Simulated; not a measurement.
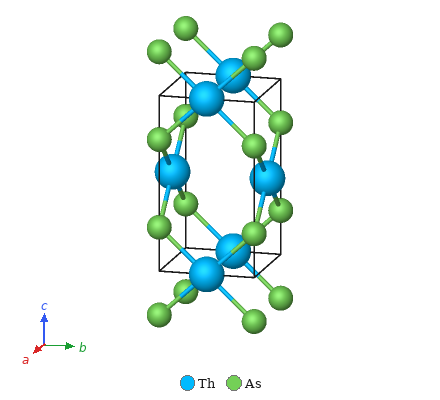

ThAs (P4_2/mmc, No. 131): the geometry given to an electronic-structure calculation, possibly off equilibrium; the starting structure was generated, so it need not be a known form of this composition.

Space group P4_2/mmc (No. 131). a = 4.176 Å, b = 4.176 Å, c = 7.669 Å, α = 90.00°, β = 90.00°, γ = 90.00°
```json
{"atom": "Th", "site": "2c", "symmetry": "mmm.", "x": "0.0000", "y": "0.5000", "z": "0.0000"}
{"atom": "As", "site": "2e", "symmetry": "-4m2", "x": "0.0000", "y": "0.0000", "z": "0.2500"}
```

What will a Z-contrast image along [101] show? The image is simulated as a sum over atoms of Z^1.7, blurred by a 0.50 Å probe (no channelling). The probe carries 15 % of its weight in a tail 2.5 times as wide. The display is stretched by a gamma of 0.65; percentages refer to the linear signal. Shot noise was added.

The columns repeat on a rectangular net of 3.67 × 4.18 Å (plane group p2mm). The brightest columns hold 1 Th per repeat; in falling brightness follow 1 As (about 20 %). Brightness is counted from the darkest point of the image. The closest visible columns (Th and As) are 0.92 Å apart in projection. Along the beam the structure repeats every 8.73 Å (by the cell; the image doesn't show it).

| column | atoms along the beam per repeat | peak brightness |
| --- | --- | --- |
| Th | 1 Th | 100 % |
| As | 1 As | 20 % |

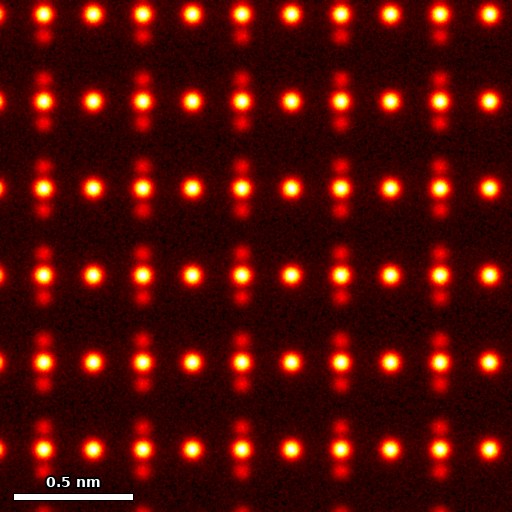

The simulated image.

Timing: a run of the LDA single point behind this (4 atoms in its input) took 30 s of wall time on 4 threads of Arm Neoverse N1. Launch command: `dft run input.yaml --threads 4 --pin off --max-ram 4096MiB --backend cpu --events-out ev --progress --plain --runs-dir out`. The host was shared, so the time is rough. The program was a development build.
